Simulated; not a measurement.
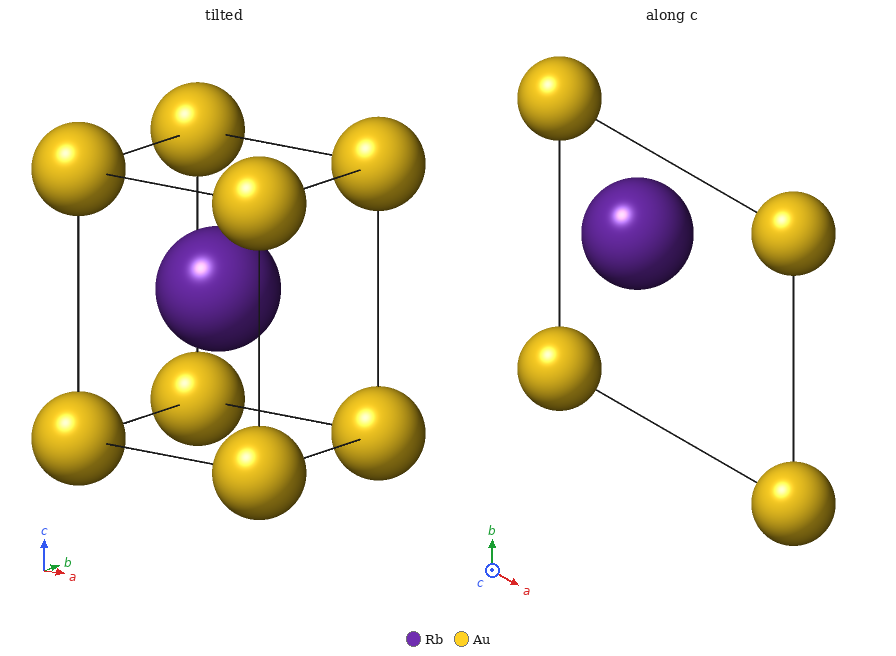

Spheres-only model, viewed slightly off an axis and along the c axis. The box is the conventional unit cell; atoms on or close to its faces, edges and corners are drawn wherever they repeat.

RbAu, tungsten carbide (WC) type, space group P-6m2 (No. 187), a = 4.853 Å, b = 4.853 Å, c = 4.375 Å, α = 90.00°, β = 90.00°, γ = 120.00°. The model was built from a structure type filled with these elements by a generator (whether the compound takes this form wasn't checked). Earlier steps of the study may have refined or changed the cell and positions. The program was used for an electronic-structure calculation on it.

This one geometry was computed with an electronic-structure code (DFT, plane waves, PAW) at four levels of theory: r2SCAN, PBE with spin-orbit coupling, PBE and LDA.

Question: Which level gives the highest pressure at this volume, and what does that say about its equilibrium volume?

Answer: Highest: PBE with spin-orbit coupling (0.0 GPa) and PBE (0.0 GPa), which points to the largest equilibrium volume. Lowest, with the smallest volume: LDA (-2.0 GPa). Levels within 0.5 GPa of each other can't be told apart.

Question: How does the band gap change with the level of theory?

Answer: LDA: a gap of 1.80 eV, indirect; PBE with spin-orbit coupling: a gap of 1.87 eV, indirect; PBE: a gap of 1.91 eV, indirect; r2SCAN: a gap of 2.18 eV, indirect.

Question: Collect the results in a table.

Answer:
| level | cutoff (eV) | k-mesh of the run's cell | gap (eV) | pressure (GPa) |
| --- | --- | --- | --- | --- |
| r2SCAN | 500 | 6×6×6 | 2.18 | -0.7 |
| PBE with spin-orbit coupling | 420 | 6×6×6 | 1.87 | 0.0 |
| PBE | 420 | 6×6×6 | 1.91 | 0.0 |
| LDA | 420 | 6×6×6 | 1.80 | -2.0 |

Gaps are taken on the k-mesh, the band path or extra points of each run.

Wall times with 2 atoms in the input: LDA single point, 22 s; PBE single point, 23 s; r2SCAN single point, 45 s; PBE single point with spin-orbit coupling, 48 s. They ran on one thread of Intel Xeon Platinum 8375C (Ice Lake). Launch command: `dft run input.yaml --threads 1 --pin off --max-ram 2048MiB --backend cpu --events-out ev --progress --plain --runs-dir out`. The times give a sense of scale, and aren't a controlled comparison. The hosts were shared, and the program was a development build.
